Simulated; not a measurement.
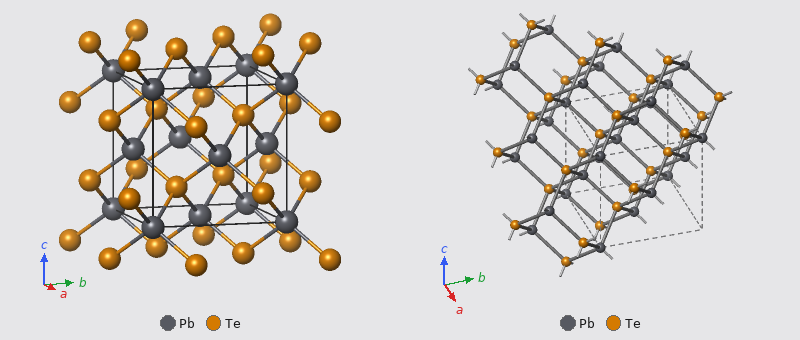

Left: the structure. Right: its underlying net. Nodes are coloured by element. Edges to nodes outside the piece are drawn as stubs.

TePb (space group F-43m, No. 216). Coordinates: the input geometry of an electronic-structure calculation (not necessarily at equilibrium); the starting structure was generated, so it need not be a known form of this composition.

Bonds are taken as Pb–Te below 3.5 Å; no other contact counts. Atoms with one bond or none are removed and atoms with two bonds are replaced by edges, until no such atom is left.

The result is a uninodal 4-connected, three-periodic net: Pb and Te are 4-connected nodes. It is the dia net, known from diamond, zinc blende and cristobalite. It is a single net, without interpenetration.

```tsv
node	links	point symbol	coordination sequence
Pb and Te	4	6^6	4 12 24 42 64 92 124 162 204 252
```

The PBEsol single point behind this (2 atoms in its input) took 9.6 s on 4 threads (processor not recorded). The program was a development build.
